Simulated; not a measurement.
Consider Cd$_{2}$HgTe$_{3}$.

```
Cd Hg Te
1.0
     4.68998    0.00000    0.00000
    -2.34499    4.06164    0.00000
     0.00000    0.00000   11.47350
Cd Hg Te
2 1 3
Direct
  0.00000 0.00000 0.00056
  0.66667 0.33333 0.33336
  0.33333 0.66667 0.66666
  0.00000 0.00000 0.75068
  0.33333 0.66667 0.41564
  0.66667 0.33333 0.08308
```

Space group P3m1; a structure generated by program, which may or may not match a known phase.

Computed with DFT r2SCAN, scalar-relativistic, plane waves, PAW.

Predict the valence pseudo-density and electron localisation function between the atoms.

Cd–Te (2.87 Å): the density is about 0.32 e/Å³ at the midpoint; the ELF peaks at about 0.70 between the atoms.
Hg–Te (2.87 Å): the density is about 0.34 e/Å³ at the midpoint; the ELF is about 0.45 at the midpoint and 0.25 at its lowest between the atoms.
Bader's partition of the density gives Cd +0.62, Hg +0.21 and Te −0.62 to −0.31 e.

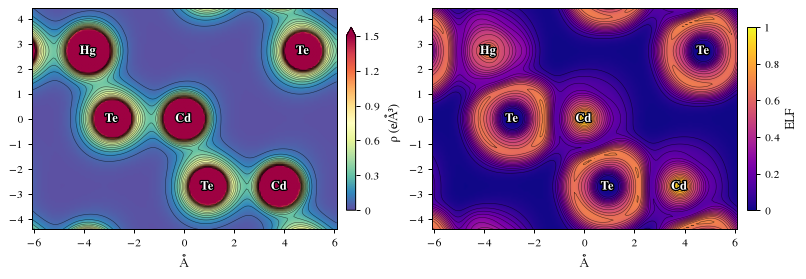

Computed valence pseudo-density and electron localisation function on the (110) plane of the conventional cell, in this order. 

The density is the valence pseudo-density of a PAW calculation; it isn't the true density close to the nuclei.

The r2SCAN single point behind this (6 atoms in its input) took 1.8 min of wall time on 4 threads of Intel Xeon 6975P-C (Granite Rapids), with a peak memory of 2.3 GiB. Command: `dft run input.yaml --threads 4 --pin off --max-ram 8192MiB --backend cpu --events-out ev --progress --plain --runs-dir out`. The host was shared, so the time is rough. The program was a development build.
